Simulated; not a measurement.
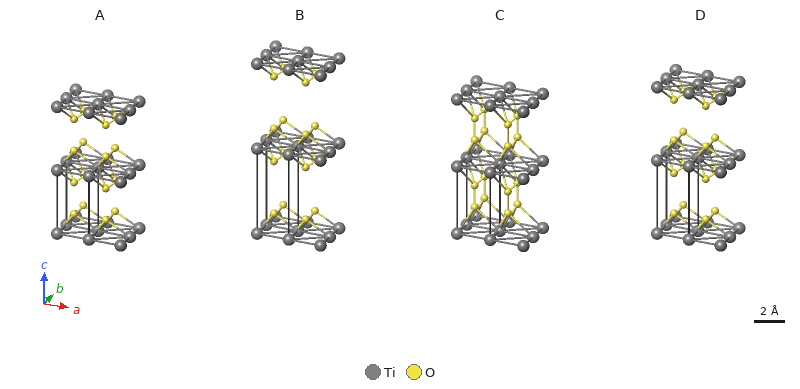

4 geometries from one relaxation of solid TiO2 (a generated structure, set up in P-6m2) (coarse preliminary run), in shuffled order. A ball-and-stick model of the cell of the calculation, repeated 2 × 2 × 2 with one cell outlined, seen slightly off an axis.

Level of theory: DFT PBE, scalar-relativistic, plane waves, PAW. Set-up: plane-wave cutoff 420 eV; k-point mesh 6 × 6 × 4; occupations gaussian; smearing width 0.1 eV; collinear spin; cell and atoms relaxed; force threshold 0.04 eV/Å; at most 70 steps.

Q: Put them in the order of the run, from the start to the converged end.

A: C, A, D, B. They are steps 0, 4, 7, 20, at +1345 meV per atom, +184 meV per atom, +26.8 meV per atom relative to the last. The energy falls by 1345 meV per atom in 16 accepted moves (20 points after the start). The largest force component goes from 3.7 to 0.015 eV/Å. Pressure: −23.76 GPa at the start and 0.06 GPa at the end. The SCF was repeated 4 times at an unchanged geometry on a basis and grid sized afresh for the cell, which shifted the energy by 11.7 meV per atom at most. The largest moves relative to the cell, 0.85 Å, are those of O atoms. Ti stays in place. The drawn cell changes as follows: a = b 3.012 → 2.883 Å (−4.3 %), c 4.597 → 5.819 Å (+26.6 %); the volume changes by +16.0 %. Near-neighbour distances that change, for instance: O–O 1.477 → 3.567 Å, O–Ti 2.336 → 2.009 Å, Ti–Ti 3.012 → 2.883 Å. Among the angles between lasting bonds that change: Ti–O–Ti 80.3° → 91.7°. The space group stays P-6m2 (No. 187). The program noted that the starting moments weren't kept.

Run time: a run of the PBE cell relaxation behind this (3 atoms in its input) took 2.3 min on one thread of Intel Xeon Platinum 8259CL (Skylake/Cascade Lake), with a peak memory of 0.38 GiB. Command: `dft run input.yaml --threads 1 --pin off --max-ram 2560MiB --backend cpu --events-out ev --progress --plain --runs-dir out`. The host was shared, so the time is rough. The program was a development build.
